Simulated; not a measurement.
**Run report: AlAs, geometry relaxation**

AlAs (4 atoms in the cell), computed with DFT, PBE, PAW with the program's default frozen-core files, scalar-relativistic, no spin polarisation.

The structure was built on a prototype by a generator; it need not be a known phase. Its volume is 0.93 times that of the source entry. It belongs to a series of runs on one base structure; here: NiAs relaxed under pressure, PAW files.

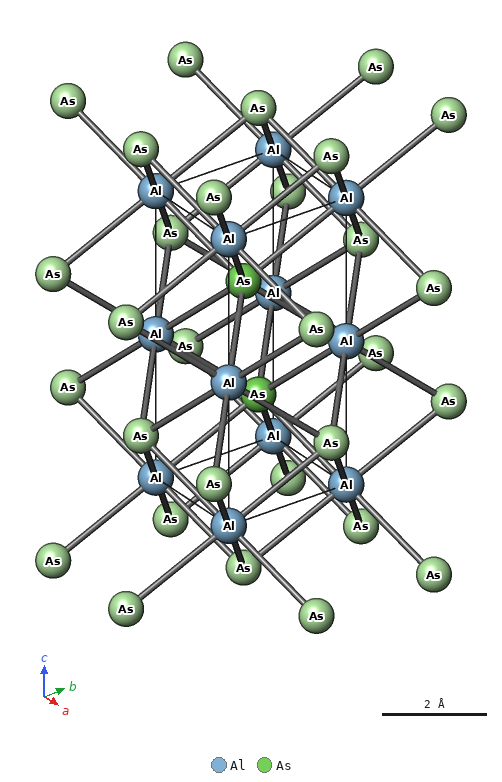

*The structure as given in the input (ball-and-stick view of the cell of the calculation, seen slightly off an axis; neighbours outside the cell are drawn fainter).*

Results in brief

- outcome: converged
- space group (tolerance 0.01 Å): P6₃/mmc (194)
- electrons treated: 36
- free energy: −10788.1533 eV
- Fermi energy: 10.330 eV
- pressure: 6.89 GPa
- final volume: 69.13 Å³
- largest force (length of the vector) at the end: under 0.001 eV/Å
- final cell: a = 3.687 Å, b = 3.687 Å, c = 5.874 Å, α = 90.00°, β = 90.00°, γ = 120.00°
- hardware: 1 thread of Intel Xeon (Granite Rapids), 64 GiB of memory available, shared host
- wall time: 9.7 s
- peak memory: 0.41 GiB

Notes

The cell was relaxed to the target pressure of the input; what is minimised is then the enthalpy E + pV.

The input
```yaml
crystal:
  lattice:
    - [3.7252545615, 0.0, 0.0]
    - [-1.8626272808, 3.2261650858, 0.0]
    - [0.0, 0.0, 5.7741445703]
  atoms:
    - { symbol: Al, position: [0.0, 0.0, 0.0] }
    - { symbol: Al, position: [0.0, 0.0, 0.5] }
    - { symbol: As, position: [0.3333333333, 0.6666666667, 0.25] }
    - { symbol: As, position: [0.6666666667, 0.3333333333, 0.75] }
kpoints:
  mp_grid: { grid: [10, 10, 6] }
scf:
  occupations: { method: fermi_dirac, width: 0.08 }
hamiltonian:
  xc: pbe
  pseudopotentials: { kind: paw }
output:
  forces: true
  stress: true
  eigenvalues: true
relax:
  f_tol: 0.005
  max_steps: 40
  cell: { p_target: 6.9, stress_tol: 0.03 }
```

Launched with:
```bash
dft run input.yaml --threads 1 --pin off --max-ram 3584MiB --backend cpu --events-out ev --progress --plain --runs-dir out
```

The program's output
```
Engine: dft, x86_64-unknown-linux-gnu
Pseudopotentials: kind: paw
Pseudopotential: Al, paw, valence charge 3, recommended cutoff 420 eV (normal), Al.paw
Pseudopotential: As, paw, valence charge 15, recommended cutoff 420 eV (normal), As.paw
Functional definition: PBE
  parameter kappa = 0.804
  parameter beta = 0.06672455060314922
  exchange = pbe_x(kappa = kappa, mu = beta*pi^2/3)
  correlation = pbe_c(beta = beta)
Crystal: 4 atoms, lattice volume = 69.395 Å³
Basis set: ecut = 420 eV, 1375 PW (Γ), exchange–correlation on 50×50×80 points (8 copies of the dense FFT grid, shifted against one another)
Bands: 22, of which v1, the nominal top of the filled ones, is band 18 counted from 1 (17 counted from 0)
Symmetry: 24 space group operations
Space group: P63/mmc (ITA 194), of the structure as read, at distance tolerance 4.1e-5 Å
k-points: 56 of 600
Non-local potential: Al, projectors of the file, l = 0: 2, l = 1: 2, l = 2: 1
Non-local potential: As, projectors of the file, l = 0: 2, l = 1: 2, l = 2: 3, l = 3: 1
PAW form: soft (Blöchl's): semilocal exchange-correlation on the pseudo side does not see the compensation charge
PAW one-centre angular grid: Al, 110 points (default); XC on 64 Gauss nodes
PAW one-centre angular grid: As, 590 points (default); XC on 64 Gauss nodes
Initial density: superposition of atomic densities (neutral atoms: chi_scale 0, normalization atom), corrected by the library's trained network
Initial wavefunctions: pseudopotential atomic-orbital guess
Functional: x = pbe(κ = 0.804, μ = 0.2195149727645171), c = pbe(β = 0.06672455060314922)
SCF iter   1: F=—  HF=-10788.154366 eV  |F-HF|=—  |Δ(HF+E_count)|=         —  Δρ=2.09e-3  dr2=2.27e-3  ethr=1.77e-3  ⟨swp⟩=5.9  Hψ=5792  notcnv=0
preconditioner: auto → Kerker (q_TF=auto, 2.446 Å⁻¹)  [metal: Δε(μ)=0.082 eV  Ē_g=8.646 eV  σ=0.080 eV  W_gap=0.24  n_scr=22 (ndim 8)  ℏωp=17.8 eV  f_vac=0.000  D(μ)=0.68/eV (n_scr^D=2)]
SCF iter   2: F=—  HF=-10788.153956 eV  |F-HF|=—  |Δ(HF+E_count)|=   4.10e-4  Δρ=1.24e-3  dr2=9.25e-4  ethr=6.31e-6  ⟨swp⟩=2.1  Hψ=2660  notcnv=0
SCF iter   3: F=—  HF=-10788.154130 eV  |F-HF|=—  |Δ(HF+E_count)|=   1.74e-4  Δρ=2.88e-4  dr2=6.68e-5  ethr=2.57e-6  ⟨swp⟩=2.0  Hψ=2240  notcnv=0
SCF iter   4: F=—  HF=-10788.154008 eV  |F-HF|=—  |Δ(HF+E_count)|=   1.22e-4  Δρ=1.37e-4  dr2=1.48e-5  ethr=1.85e-7  ⟨swp⟩=2.0  Hψ=2236  notcnv=0
SCF iter   5: F=—  HF=-10788.153993 eV  |F-HF|=—  |Δ(HF+E_count)|=   1.50e-5  Δρ=5.88e-5  dr2=2.92e-6  ethr=4.10e-8  ⟨swp⟩=2.0  Hψ=2241  notcnv=0
SCF iter   6: F=—  HF=-10788.153991 eV  |F-HF|=—  |Δ(HF+E_count)|=   1.90e-6  Δρ=2.16e-5  dr2=3.49e-7  ethr=8.12e-9  ⟨swp⟩=2.0  Hψ=2236  notcnv=0
SCF iter   7: F=-10788.153991 eV  HF=-10788.153991 eV  |F-HF|=5.89e-8  |Δ(HF+E_count)|=   1.02e-7  Δρ=6.65e-6  dr2=2.95e-8  ethr=2.78e-10  ⟨swp⟩=4.3  Hψ=4600  notcnv=0
SCF 1 converged in 7 iterations: F = -10788.153991 eV  dr2 = 2.95e-8
  greatest PAW one-centre occupation: 0.999 electrons in one spin orbital (limit 2), on the As atom at site 3 (counted from 0), in its partial waves of l = 2
relax step   1: F+E_penalty+E_count = -10788.15399106 eV  Δ(F+E_penalty+E_count) = +0.000e0 eV  max|allowed force component| = 1.156e-18 eV/Å  Δτ_max = 0.0000 Å  P = +6.571 GPa  Ω = 69.395 Å³  (7 SCF iters, dr2 threshold 1.00e-7 eV, accepted)
Crystal: 4 atoms, lattice volume = 69.106 Å³
Basis set: ecut = 420 eV, 1387 PW (Γ), exchange–correlation on 50×50×80 points (8 copies of the dense FFT grid, shifted against one another)
Initial density: handed on by an earlier stage of this run
Initial wavefunctions: those handed on with the density
iter 1 solved again at ethr=3.43e-6 eV; its pass at ethr=3.10e-3 eV (dr2=1.23e-3 eV) is discarded
SCF iter   1: F=—  HF=-10788.152170 eV  |F-HF|=—  |Δ(HF+E_count)|=         —  Δρ=1.39e-3  dr2=1.23e-3  ethr=3.43e-6  ⟨swp⟩=2.4  Hψ=7485  notcnv=0
preconditioner: auto → Kerker (q_TF=auto, 2.447 Å⁻¹)  [metal: Δε(μ)=0.074 eV  Ē_g=8.668 eV  σ=0.080 eV  W_gap=0.22  n_scr=22 (ndim 8)  ℏωp=17.9 eV  f_vac=0.000  D(μ)=0.82/eV (n_scr^D=2)]
SCF iter   2: F=—  HF=-10788.152115 eV  |F-HF|=—  |Δ(HF+E_count)|=   5.52e-5  Δρ=8.77e-4  dr2=5.12e-4  ethr=3.41e-6  ⟨swp⟩=1.0  Hψ=1232  notcnv=0
SCF iter   3: F=—  HF=-10788.152095 eV  |F-HF|=—  |Δ(HF+E_count)|=   1.98e-5  Δρ=1.22e-4  dr2=1.40e-5  ethr=1.42e-6  ⟨swp⟩=2.1  Hψ=1537  notcnv=0
SCF iter   4: F=—  HF=-10788.152074 eV  |F-HF|=—  |Δ(HF+E_count)|=   2.09e-5  Δρ=7.47e-5  dr2=5.57e-6  ethr=3.88e-8  ⟨swp⟩=2.0  Hψ=2121  notcnv=0
SCF iter   5: F=—  HF=-10788.152075 eV  |F-HF|=—  |Δ(HF+E_count)|=   6.30e-7  Δρ=2.42e-5  dr2=6.15e-7  ethr=1.55e-8  ⟨swp⟩=2.2  Hψ=1885  notcnv=0
SCF iter   6: F=-10788.152075 eV  HF=-10788.152075 eV  |F-HF|=1.59e-8  |Δ(HF+E_count)|=   2.73e-7  Δρ=4.61e-6  dr2=1.75e-8  ethr=1.11e-9  ⟨swp⟩=5.0  Hψ=4884  notcnv=0
SCF 2 converged in 6 iterations: F = -10788.152075 eV  dr2 = 1.75e-8
relax step   2: F+E_penalty+E_count = -10788.15207507 eV  Δ(F+E_penalty+E_count) = +1.916e-3 eV  max|allowed force component| = 1.793e-17 eV/Å  Δτ_max = 0.0000 Å  P = +6.914 GPa  Ω = 69.106 Å³  energy of the carried Pulay correction = +7.413e-5 eV  (6 SCF iters, dr2 threshold 4.00e-7 eV, accepted)
Crystal: 4 atoms, lattice volume = 69.129 Å³
iter 1 solved again at ethr=6.89e-8 eV; its pass at ethr=3.10e-3 eV (dr2=2.48e-5 eV) is discarded
SCF iter   1: F=—  HF=-10788.153369 eV  |F-HF|=—  |Δ(HF+E_count)|=         —  Δρ=2.00e-4  dr2=2.33e-5  ethr=6.89e-8  ⟨swp⟩=2.2  Hψ=6574  notcnv=0
preconditioner: auto → Kerker (q_TF=auto, 2.447 Å⁻¹)  [metal: Δε(μ)=0.034 eV  Ē_g=8.665 eV  σ=0.080 eV  W_gap=0.11  n_scr=22 (ndim 8)  ℏωp=17.9 eV  f_vac=0.000  D(μ)=0.83/eV (n_scr^D=2)]
SCF iter   2: F=—  HF=-10788.153352 eV  |F-HF|=—  |Δ(HF+E_count)|=   1.73e-5  Δρ=1.27e-4  dr2=9.78e-6  ethr=6.48e-8  ⟨swp⟩=1.0  Hψ=1232  notcnv=0
SCF iter   3: F=—  HF=-10788.153352 eV  |F-HF|=—  |Δ(HF+E_count)|=   5.78e-8  Δρ=1.76e-5  dr2=3.22e-7  ethr=2.72e-8  ⟨swp⟩=2.4  Hψ=2076  notcnv=0
SCF iter   4: F=-10788.153352 eV  HF=-10788.153352 eV  |F-HF|=1.99e-8  |Δ(HF+E_count)|=   1.16e-7  Δρ=1.14e-5  dr2=1.29e-7  ethr=5.66e-10  ⟨swp⟩=4.6  Hψ=4948  notcnv=0
SCF 3 converged in 4 iterations: F = -10788.153352 eV  dr2 = 1.29e-7
relax step   3: F+E_penalty+E_count = -10788.15335168 eV  Δ(F+E_penalty+E_count) = -1.277e-3 eV  max|allowed force component| = 8.674e-18 eV/Å  Δτ_max = 0.0000 Å  P = +6.893 GPa  Ω = 69.129 Å³  energy of the carried Pulay correction = +6.814e-5 eV  (4 SCF iters, dr2 threshold 2.04e-7 eV, accepted)
Initial wavefunctions: pseudopotential atomic-orbital guess (no wavefunctions were taken with the density)
iter 1 solved again at ethr=4.08e-8 eV; its pass at ethr=3.10e-3 eV (dr2=1.47e-5 eV) is discarded
SCF iter   1: F=—  HF=-10788.153345 eV  |F-HF|=—  |Δ(HF+E_count)|=         —  Δρ=2.07e-5  dr2=1.46e-7  ethr=4.08e-8  ⟨swp⟩=2.9  Hψ=8639  notcnv=0
preconditioner: auto → Kerker (q_TF=auto, 2.447 Å⁻¹)  [metal: Δε(μ)=0.035 eV  Ē_g=8.665 eV  σ=0.080 eV  W_gap=0.11  n_scr=22 (ndim 8)  ℏωp=17.9 eV  f_vac=0.000  D(μ)=0.82/eV (n_scr^D=2)]
SCF iter   2: F=—  HF=-10788.153328 eV  |F-HF|=—  |Δ(HF+E_count)|=   1.67e-5  Δρ=1.22e-5  dr2=7.14e-8  ethr=4.05e-10  ⟨swp⟩=2.0  Hψ=1699  notcnv=0
SCF iter   3: F=—  HF=-10788.153329 eV  |F-HF|=—  |Δ(HF+E_count)|=   2.32e-7  Δρ=3.23e-6  dr2=1.23e-8  ethr=1.98e-10  ⟨swp⟩=2.6  Hψ=2107  notcnv=0
SCF iter   4: F=—  HF=-10788.153329 eV  |F-HF|=—  |Δ(HF+E_count)|=   4.73e-9  Δρ=2.10e-6  dr2=1.47e-9  ethr=3.42e-11  ⟨swp⟩=2.0  Hψ=2230  notcnv=0
SCF iter   5: F=—  HF=-10788.153329 eV  |F-HF|=—  |Δ(HF+E_count)|=   7.53e-9  Δρ=2.08e-7  dr2=2.72e-11  ethr=4.09e-12  ⟨swp⟩=2.0  Hψ=1682  notcnv=0
SCF iter   6: F=-10788.153329 eV  HF=-10788.153329 eV  |F-HF|=0.00e0  |Δ(HF+E_count)|=    0.00e0  Δρ=6.05e-8  dr2=2.98e-12  ethr=1.00e-12  ⟨swp⟩=5.1  Hψ=5082  notcnv=0
SCF 4 converged in 6 iterations: F = -10788.153329 eV  dr2 = 2.98e-12
relax step   4: F+E_penalty+E_count = -10788.15332873 eV  Δ(F+E_penalty+E_count) = +2.296e-5 eV  max|allowed force component| = 1.388e-17 eV/Å  Δτ_max = 0.0000 Å  P = +6.892 GPa  Ω = 69.129 Å³  stress off target by 1.72e-2 GPa  SCF on the basis re-selected at this cell (its energy is not comparable with the rows above)  (6 SCF iters)
```

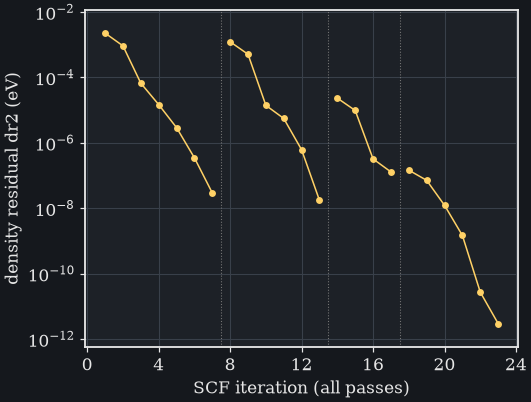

*Convergence of the self-consistent field: density residual dr2 against the SCF iteration. The dotted lines part the SCF passes of the relaxation: geometry steps, rejected trials and re-solves on a re-selected basis.*

The passes take 7, 6, 4 and 6 iterations.

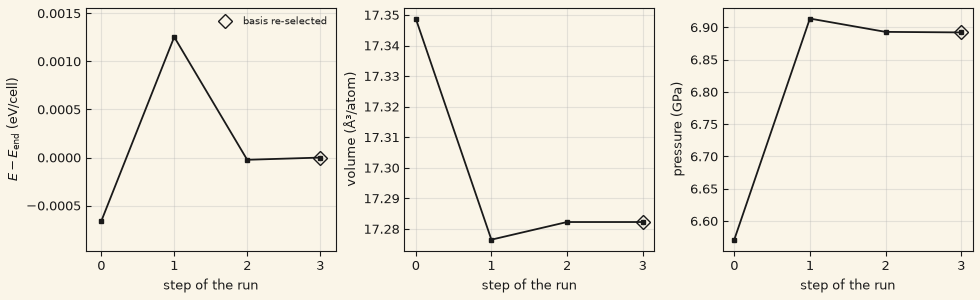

*Progress of the relaxation, step by step (the first geometry is step 0 here and step 1 in the log).*

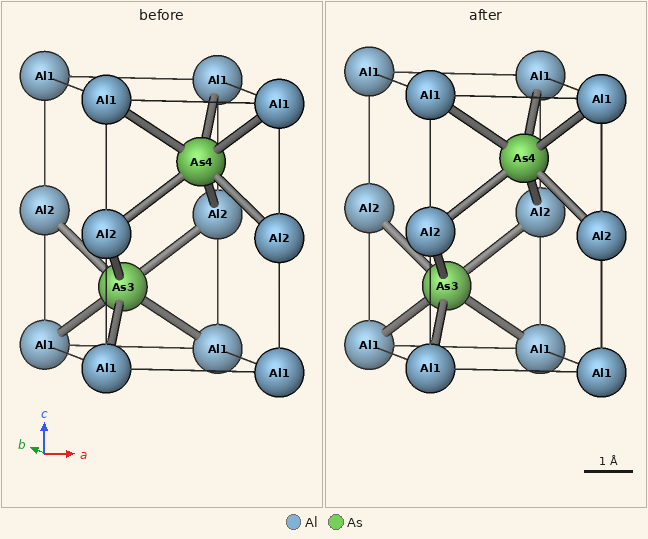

*Before (left) and after (right) the relaxation, at one scale (ball-and-stick view of the cell of the calculation, seen slightly off an axis).*

After 2 geometry steps the energy has risen by 0.6 meV per cell of the calculation. All forces vanish by symmetry, so only the cell relaxes. Pressure: 6.57 GPa at the start and 6.89 GPa at the end. The atoms keep their places relative to the cell (all moves are under 0.005 Å). The volume changes by −0.4 %, with a = b 3.725 → 3.687 Å (−1.0 %), c 5.774 → 5.874 Å (+1.7 %). Among the contacts that change: Al1–As3 2.590 → 2.586 Å. The space group stays P6_3/mmc (No. 194). A last SCF at the same geometry on a re-selected plane-wave basis shifts the energy by +0.0 meV per cell of the calculation. (Atoms are counted from 1 in the order of the input.)

```
basis re-selected at this cell: Δ(F+E_penalty+E_count) = +2.296e-5 eV, ΔP = -0.001 GPa vs the last step (what re-selecting the basis moved, of the pressure what is left beyond the Pulay correction that the steps carried, after the strain that the cell walked since its last selection, with what the two solves' SCF thresholds leave and, on support functions, any second-order correction that the steps lacked; it is no measure of the basis error at this ecutwfc). This SCF's stress stands 1.72e-2 GPa from its target on what of the cell is left free (relax.cell.stress_tol is 3.00e-2 GPa) and its largest allowed force component is 1.39e-17 eV/Å (relax.f_tol is 5.00e-3 eV/Å): within both
SCF converged after 6 iterations
Free energy (F): -10788.153329 eV
Harris-Foulkes:  -10788.153329 eV  (|F-HF|=0.00e0)
Internal energy: -10788.135960 eV  (E = F + TS)
E sigma→0 (E₀):  -10788.144644 eV
Entropy (-TS):   -0.017369 eV (-4.342 meV/atom)
Fermi energy:    10.330382 eV
--- Per-component energies (eV) ---
  E_band       = -416.629955
  E_kinetic    = 258.931976
  E_local      = -3649.740834  (includes V_loc(G=0)·N_el)
  E_nonlocal   = -1321.340778
  E_hartree    = 2029.967825
  E_xc         = -241.172013
  E_vxc        = -220.990897  (∫ρ·V_xc dr)
  E_paw        = -4605.120400  (= ΣΔE_a)
  E_vpaw       = 456.574944  (= ΣTr[D̂ρ^β])
  E_aug_tail   = 0.000010  (compensation charges beyond the density's cutoff)
  E_ewald      = -3259.661746
  E_smearing   = -0.017369  (= −TS)
  E_closure    = 0.000000  (closes the sum)
  Σ components = -10788.153329   (vs F -10788.153329, Δ=0.00e0)
--- Forces (eV/Å), atoms counted from 1 ---
  atom   1  Al     0.00000000    -0.00000000     0.00000000
  atom   2  Al     0.00000000    -0.00000000    -0.00000000
  atom   3  As     0.00000000    -0.00000000     0.00000000
  atom   4  As    -0.00000000     0.00000000     0.00000000
  max |Σ_I F_I| component: 5.92e-31 eV/Å
--- Stress (GPa, compression-positive) ---
        6.882752       0.000000       0.000000
        0.000000       6.882752       0.000000
        0.000000       0.000000       6.910979
  P = ⅓ Tr σ = 6.8922 GPa (68.922 kbar)
--- Band table (eV; the first three rows and the last of 56) ---
  k-point 0: bands = ["-24.7279", "-24.7279", "-24.7241", "-24.7241", "-24.7203", "-24.7193", "-24.7178", "-24.7178", "-24.7175", "-24.7175", "-3.4047", "-0.8390", "2.8285", "9.8054", "9.8054", "10.0200", "10.0200", "11.0022", "12.0186", "12.8021", "15.4702", "15.5742"]
  k-point 1: bands = ["-24.7277", "-24.7277", "-24.7244", "-24.7244", "-24.7202", "-24.7194", "-24.7177", "-24.7177", "-24.7175", "-24.7175", "-3.3002", "-1.1779", "3.3706", "9.8413", "9.8413", "9.8877", "10.0299", "10.0299", "12.3436", "12.8072", "15.1630", "15.1630"]
  k-point 2: bands = ["-24.7271", "-24.7271", "-24.7252", "-24.7252", "-24.7200", "-24.7196", "-24.7176", "-24.7176", "-24.7175", "-24.7175", "-2.9911", "-1.8471", "4.6437", "8.0833", "9.9271", "9.9271", "10.0395", "10.0395", "12.5804", "12.7983", "14.6359", "14.6359"]
  k-point 55: bands = ["-24.7277", "-24.7277", "-24.7272", "-24.7272", "-24.7170", "-24.7170", "-24.7160", "-24.7160", "-24.7147", "-24.7147", "-0.3073", "-0.3073", "3.7285", "3.7285", "5.0939", "5.0939", "9.7798", "9.7798", "12.5177", "12.5177", "13.4729", "13.4729"]
--- Relaxed structure (3 steps of the walk, 3 accepted, 1 SCFs on fresh bases) ---
  F+E_penalty+E_count = -10788.15332873 eV   max|allowed force component| = 1.388e-17 eV/Å   (the final SCF, on the basis selected at the relaxed cell)
  cell:  # Å, volume = 69.1291 Å³
    - [3.686504246653995, 2.856720633428745e-11, 0.0]
    - [-1.8432521233517374, 3.19260632874729, 0.0]
    - [0.0, 0.0, 5.873553336269954]
  atoms:
    - { symbol: Al, position: [-1.4276548826048154e-34, -2.153140885637909e-35, 3.9277167493377036e-36] }
    - { symbol: Al, position: [-8.362356111271587e-35, 3.653343741939077e-36, 0.5] }
    - { symbol: As, position: [0.33333333333333337, 0.6666666666666669, 0.25] }
    - { symbol: As, position: [0.6666666666666667, 0.33333333333333337, 0.7500000000000001] }
```

Trajectory as extended XYZ (Å, eV, eV/Å), 4 frames, from step=1 to step=4
```
4
Lattice="3.7253 0.0000 0.0000 -1.8626 3.2262 0.0000 0.0000 0.0000 5.7741" Properties=species:S:1:pos:R:3:forces:R:3 step=1 energy=-10788.15399 pressure_GPa=6.57
Al    0.0000    0.0000    0.0000    0.0000   0.0000   0.0000
Al    0.0000    0.0000    2.8871    0.0000   0.0000   0.0000
As    0.0000    2.1508    1.4435    0.0000   0.0000   0.0000
As    1.8626    1.0754    4.3306    0.0000   0.0000   0.0000
4
Lattice="3.6804 0.0000 0.0000 -1.8402 3.1873 0.0000 0.0000 0.0000 5.8910" Properties=species:S:1:pos:R:3:forces:R:3 step=2 energy=-10788.15207 pressure_GPa=6.91
Al    0.0000    0.0000    0.0000    0.0000   0.0000   0.0000
Al    0.0000    0.0000    2.9455    0.0000   0.0000   0.0000
As    0.0000    2.1249    1.4727    0.0000   0.0000   0.0000
As    1.8402    1.0624    4.4182    0.0000   0.0000   0.0000
4
Lattice="3.6865 0.0000 0.0000 -1.8433 3.1926 0.0000 0.0000 0.0000 5.8736" Properties=species:S:1:pos:R:3:forces:R:3 step=3 energy=-10788.15335 pressure_GPa=6.89
Al    0.0000    0.0000    0.0000    0.0000   0.0000   0.0000
Al    0.0000    0.0000    2.9368    0.0000   0.0000   0.0000
As    0.0000    2.1284    1.4684    0.0000   0.0000   0.0000
As    1.8433    1.0642    4.4052    0.0000   0.0000   0.0000
4
Lattice="3.6865 0.0000 0.0000 -1.8433 3.1926 0.0000 0.0000 0.0000 5.8736" Properties=species:S:1:pos:R:3:forces:R:3 step=4 energy=-10788.15333 pressure_GPa=6.89
Al    0.0000    0.0000    0.0000    0.0000   0.0000   0.0000
Al    0.0000    0.0000    2.9368    0.0000   0.0000   0.0000
As    0.0000    2.1284    1.4684    0.0000   0.0000   0.0000
As    1.8433    1.0642    4.4052    0.0000   0.0000   0.0000
```
